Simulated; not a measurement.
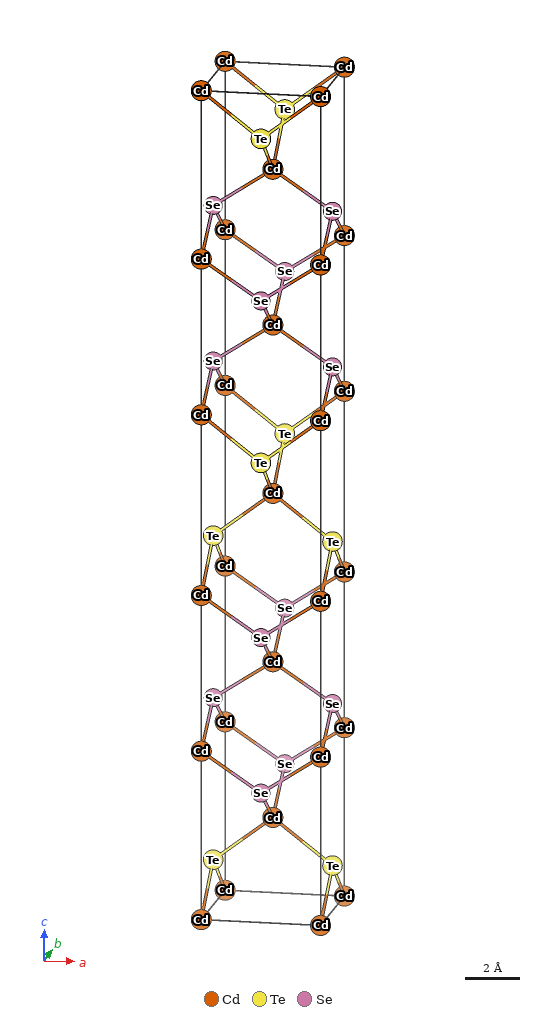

This ball-and-stick model is shown slightly off an axis. The box is the conventional unit cell; atoms on or close to its faces, edges and corners are drawn wherever they repeat. Cell: a = 4.51 Å, b = 4.51 Å, c = 31.71 Å, α = 90.00°, β = 90.00°, γ = 90.00°.

Origin of the cell: a structure type filled with these elements by a generator (whether the compound takes this form wasn't checked). Earlier steps of the study, as a rule a relaxation of our own, may have changed the cell and positions, so they can lie some per cent off the listed ones. The program was used for an electronic-structure calculation on it.

**Characterise what is shown.**

The structure is one of Cd₅Te₂Se₃. The structure has I-4m2 (No. 119) symmetry and a body-centred tetragonal lattice. Cell content: 10 Cd, 4 Te, 6 Se, that is 2 formula units. The coordination shell of Te holds four Cd in a tetrahedral arrangement at about 2.8 Å. Se sits among four Cd in a tetrahedral arrangement at about 2.7 Å. Cd takes three kinds of site: 4e with four Se in a tetrahedral arrangement at about 2.7 Å; 4e with two Te and two Se in a tetrahedral arrangement (about 2.8 Å to Te, 2.7 Å to Se); 2a with four Te in a tetrahedral arrangement at about 2.8 Å. The bonds build a three-dimensional framework.

Electronic-structure method: DFT PBE, scalar-relativistic, plane waves, PAW. Parameters: plane waves up to 420 eV, k-points about 0.16 Å⁻¹ apart, Gaussian smearing of 0.02 eV, no spin polarisation.

**What is the electronic character?**

A semiconductor at this level, with a gap of 0.37 eV, direct.

**How charged are the atoms, by the Bader scheme?**

Cd +0.52 to +0.72 e; Te -0.52 e; Se -0.73 e.

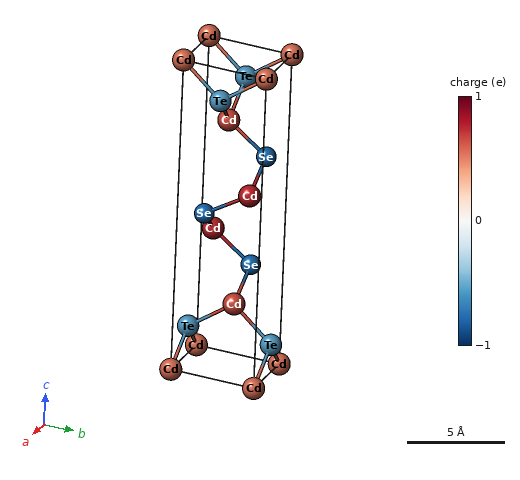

The atoms coloured by those charges. The run's cell of 10 atoms is drawn in a reduced setting, so axes and origin can differ from the first picture.

**Is this the optimised geometry for these settings?**

Yes. The largest force is 0.01 eV/Å. The pressure is 0.0 GPa, close to zero.

The PBE single point behind this (10 atoms in its input) took 19 min of wall time on 4 threads of Arm Neoverse V2, with a peak memory of 5.9 GiB. The command was `dft run input.yaml --threads 4 --pin off --max-ram 8192MiB --backend cpu --events-out ev --progress --plain --runs-dir out`. The host was shared, and the program was a development build.
